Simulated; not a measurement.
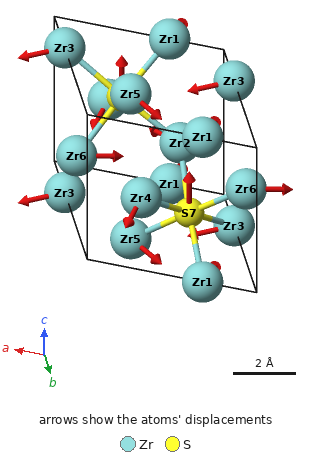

One vibrational mode of solid Zr₃S (a generated structure) at the zone centre. Displacements are drawn as red arrows; their common scale and sign are arbitrary. The picture is a ball-and-stick view of the cell of the calculation, seen from a free direction.

Theory: DFT PBEsol, scalar-relativistic, plane waves, PAW.

Input
```yaml
crystal:
  lattice:
    - [5.8593835747, 0.0, 0.0]
    - [-2.9296917874, 5.0743750262, 0.0]
    - [0.0, 0.0, 5.6813995844]
  atoms:
    - { symbol: Zr, position: [0.318963571, 0.0, 0.0] }
    - { symbol: Zr, position: [0.318963571, 0.318963571, 0.5] }
    - { symbol: Zr, position: [0.0, 0.318963571, 0.0] }
    - { symbol: Zr, position: [0.681036429, 0.0, 0.5] }
    - { symbol: Zr, position: [0.681036429, 0.681036429, 0.0] }
    - { symbol: Zr, position: [0.0, 0.681036429, 0.5] }
    - { symbol: S, position: [0.3333333333, 0.6666666667, 0.25] }
    - { symbol: S, position: [0.6666666667, 0.3333333333, 0.75] }
basis:
  ecutwfc: 420
kpoints:
  mp_grid: { grid: [6, 6, 6] }
hamiltonian:
  xc: pbesol
scf:
  occupations: { method: fermi_dirac, width: 0.15 }
output:
  eigenvalues: true
phonons:
  method: dfpt
  eigenvectors: true
```

Command:
```bash
dft run input.yaml --threads 4 --pin off --max-ram 12288MiB --backend cpu --events-out ev --progress --plain --runs-dir out
```

The frequencies depend somewhat on the k-mesh and the smearing.

Describe the mode and give its frequency.

Answer. This is the A₂ mode at 3.35 THz, optical level 3 of 14, counted from below, infrared-active by symmetry. It mainly bends the S–Zr bonds; the kinetic energy is shared as Zr 86 %, S 14 %. In this calculation the crystal has no gap, so free carriers would screen its infrared response.

Run time: the PBEsol phonon run behind this took 4.2 min on 4 threads of Arm Neoverse V1, with a peak memory of 3.6 GiB. The host was shared, and the program was a development build.
